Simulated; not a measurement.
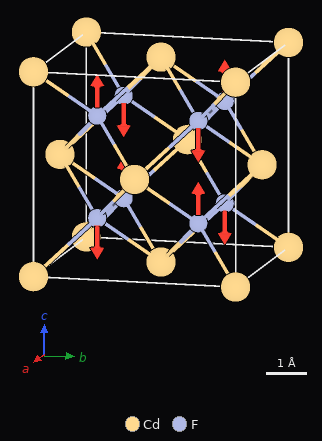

Normal modes of a crystal of CdF2 (a generated structure) at a fixed volume, space group Fm-3m (No. 225), at the zone centre. The optical levels lie at 264 (×3), 342 (×3) cm⁻¹. One mode is drawn. The red arrows are the displacements of the atoms (eigenvector over the root of the mass), of arbitrary overall length and sign. A ball-and-stick model of the conventional cell (4 times the calculation's cell), seen slightly off an axis. Lengths and directions refer to the drawn axes.

Method: DFT LDA, scalar-relativistic, plane waves, PAW. (plane-wave cutoff 420 eV; k-point mesh 8 × 8 × 8; occupations fixed; no spin polarisation)

Frequencies are those without the non-analytic (LO–TO) term.

Question: To which level does it belong?

Answer: The level at 342 cm⁻¹. This is the T₂g mode (triply degenerate; one member of the set is drawn), the highest optical level, Raman-active by symmetry. The Cd atoms stay at rest; atoms of one kind move against one another, with no net shift of their sublattice.

The LDA phonon run behind this took 9.9 min of wall time on one thread of Intel Xeon at 2.5 GHz (Skylake/Cascade Lake), with a peak memory of 1.1 GiB. The host was shared with other jobs. The program was a development build.
